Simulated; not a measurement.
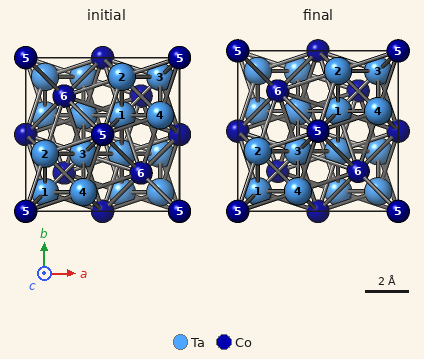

The structure of solid Ta2Co (built on the cubic Laves (C15)_227 type) (coarse preliminary run) before (left) and after (right) a relaxation, at one scale.

The picture is a ball-and-stick view of the conventional cell (4 times the calculation's cell), seen along the c axis. Lengths and directions refer to the drawn axes.

Case: cubic Laves (C15) type (Fd-3m, No. 227).

Method: DFT r2SCAN, scalar-relativistic, plane waves, PAW. (plane-wave cutoff 500 eV; k-point mesh 4 × 4 × 4; occupations gaussian; smearing width 0.1 eV; collinear spin; cell and atoms relaxed; force threshold 0.04 eV/Å; at most 70 steps)

> What changed between the two?

The energy falls by 135 meV per atom in 2 accepted moves (3 points after the start). All forces vanish by symmetry, so only the cell relaxes. The pressure goes from 22.45 to −0.22 GPa. The SCF was repeated once at an unchanged geometry on a basis and grid sized afresh for the cell, which shifted the energy by 1.4 meV per atom at most. The atoms keep their places relative to the cell (all moves are under 0.005 Å). The volume changes by +13.8 %, with a = b = c 7.176 → 7.492 Å (+4.4 %). Some distances before and after: Co5–Co6 3.108 → 3.244 Å, Ta1–Co5 2.975 → 3.106 Å, Ta1–Ta2 2.537 → 2.649 Å. The space group stays Fd-3m (No. 227). Cost: 100 s on 1 thread of Arm Neoverse V1 (shared host), peak memory 0.72 GiB.
